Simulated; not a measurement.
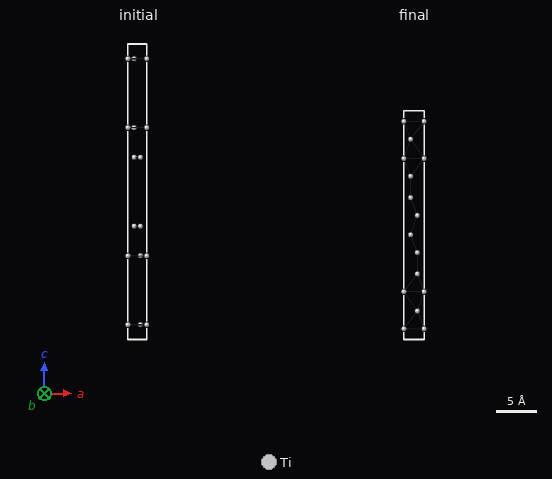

The structure of a crystal of Ti (built on the C_166 type) (coarse preliminary run) before (left) and after (right) a relaxation, at one scale.

Style: ball-and-stick. Shown: the conventional cell (3 times the calculation's cell), along the b axis. Lengths and directions refer to the drawn axes.

Case: C type (R-3m, No. 166).

Computed with an electronic-structure code, DFT PBE, scalar-relativistic, plane waves, PAW. (plane-wave cutoff 420 eV; k-point mesh 9 × 9 × 9; occupations gaussian; smearing width 0.1 eV; no spin polarisation; cell and atoms relaxed; force threshold 0.04 eV/Å; at most 70 steps)

Describe what moved and what it gained.

Answer. The energy falls by 42.821 eV per cell of the calculation in 20 accepted moves (21 points after the start). The largest force component goes from 2 to 0.008 eV/Å. The pressure goes from 180.81 to −0.09 GPa. The SCF was repeated once at an unchanged geometry on a basis and grid sized afresh for the cell, which shifted the energy by 1.2 meV per cell of the calculation at most. The largest moves relative to the cell, 2.12 Å, are those of Ti atoms. The drawn cell changes as follows: a = b 2.721 → 2.920 Å (+7.3 %), c 37.002 → 28.638 Å (−22.6 %); the volume changes by −10.9 %. Near-neighbour distances that change, for instance: Ti–Ti 8.751 → 2.947 Å, Ti–Ti 1.571 → 2.795 Å, Ti–Ti 3.700 → 2.671 Å, Ti–Ti 3.142 → 4.042 Å. New near contacts form: Ti–Ti (3.70 → 2.67 Å), Ti–Ti (8.75 → 2.95 Å). The space group stays R-3m (No. 166). The run took roughly 5 core-minutes on a shared host.
